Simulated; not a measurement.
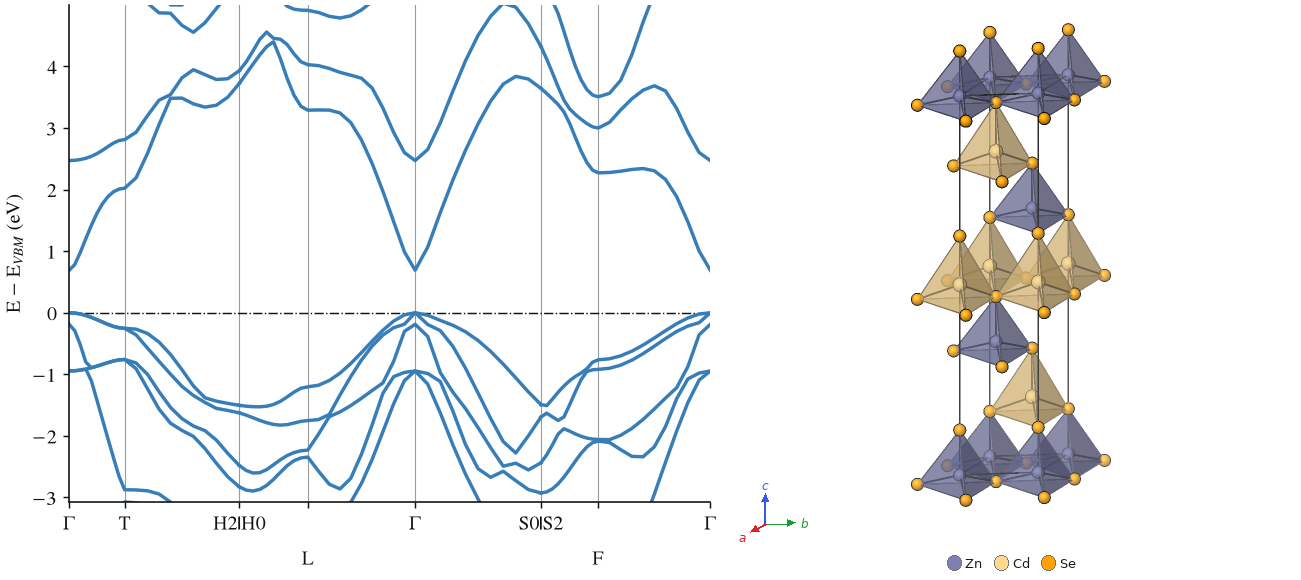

Band structure of ZnCdSe₂, space group R3m, 4 atoms in the cell, beside the structure. Level of theory: DFT, PBE, plane waves, PAW, no spin polarisation, 8×8×8 k mesh, 420 eV cutoff. Energies are counted from the top of the valence band.

The material is gapped. The gap along this path is 0.69 eV and direct: both edges lie at Γ. Two bands meet at the valence-band top at Γ: it is doubly degenerate (spin aside). The next level lies only 0.19 eV lower. The top valence band spans 1.5 eV and the lowest conduction band 3.7 eV. The direct gaps are 3.04 eV at F, 0.69 eV at Γ and 4.49 eV at L.

The PBE band structure behind this (4 atoms in its input) took 17 s (wall time) on 2 threads of Arm Neoverse V2, with a peak memory of 0.52 GiB. The host was shared, and the program was a development build.
